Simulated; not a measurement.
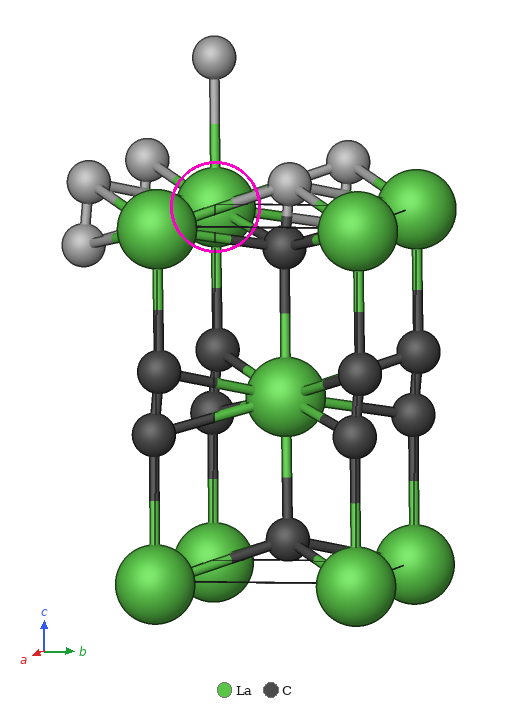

The image is a ball-and-stick drawing of a crystal, viewed slightly off an axis. The lines enclose the drawn cell (a repeat of the simulation cell); boundary atoms appear with their images. The neighbours of the ringed atom that lie outside the box are added in fainter colours.

The box has a = 3.93 Å, b = 3.92 Å, c = 6.70 Å, α = 88.86°, β = 91.03°, γ = 90.53°.

Pairs joined by sticks: C–C up to 1.76 Å, C–La up to 3.45 Å (cut-off distances).

**Read off the composition.**

LaC2. The cell holds 2 La, 4 C, counting shared atoms by their share.

**What is the coordination of C?**

Five La and one C (about 2.7 to 2.9 Å to La, 1.2 Å to C).

**How do the bonded atoms link up through the crystal?**

The bonds build a three-dimensional framework.

Provenance: a structure type known for this compound. The cell was then strained or its atoms displaced on purpose. A calculation with the program used it as input.

At this level of theory the run's own cell isn't at rest (compressed, at 8 GPa and force components up to 8.0 eV/Å), so its distances can differ from those at equilibrium, the more so the softer the solid.

Run time: a run of the PBE single point behind this (3 atoms in its input) took 32 s on 2 threads of Intel Xeon Platinum 8175M (Skylake/Cascade Lake), with a peak memory of 1 GiB. Command: `dft run input.yaml --threads 2 --pin off --max-ram 3072MiB --backend cpu --events-out ev --progress --plain --runs-dir out`. The host was shared with other jobs. The program was a development build.
